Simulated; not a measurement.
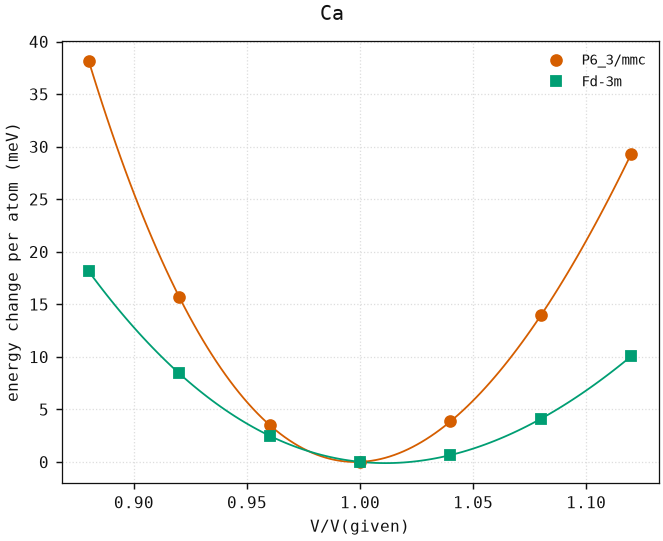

The figure shows the energy change per atom against V/V(given), with one curve for each structure, for Ca. Each energy curve has its own zero, so the curves don't rank the structures.

How it was computed, with an electronic-structure code: plane-wave DFT, scalar-relativistic PAW made under PBE with cores redone for the functional, no dispersion; the given relaxed cell is scaled uniformly, energy at zero smearing counts from the unscaled cell, pressure at the given Fermi-Dirac smearing is positive in compression. Level: LDA, no spin polarisation.

| setting | value |
| --- | --- |
| wave cutoff | 420 eV |
| smearing width | 0.1 eV |

Settings that differ: P6_3/mmc: k mesh 11×11×3; Fd-3m: k mesh 8×8×8; V(given) differs: P6_3/mmc 38.23 Å³/atom, Fd-3m 69.93 Å³/atom.

Tabulate the plotted points.

P6_3/mmc:
| V/V(given) | energy change per atom (meV) |
| --- | --- |
| 0.88 | 38.18 |
| 0.92 | 15.73 |
| 0.96 | 3.52 |
| 1.00 | 0.00 |
| 1.04 | 3.86 |
| 1.08 | 13.97 |
| 1.12 | 29.35 |

Fd-3m:
| V/V(given) | energy change per atom (meV) |
| --- | --- |
| 0.88 | 18.14 |
| 0.92 | 8.46 |
| 0.96 | 2.48 |
| 1.00 | 0.00 |
| 1.04 | 0.66 |
| 1.08 | 4.13 |
| 1.12 | 10.07 |

Cost: 14 timed runs behind this (inputs of 2 to 4 atoms) took 1.4 to 4.3 s of wall time each (median 2.6 s), on 2 threads of Arm Neoverse V1 (where recorded). Some hosts were shared, and the program was a development build.
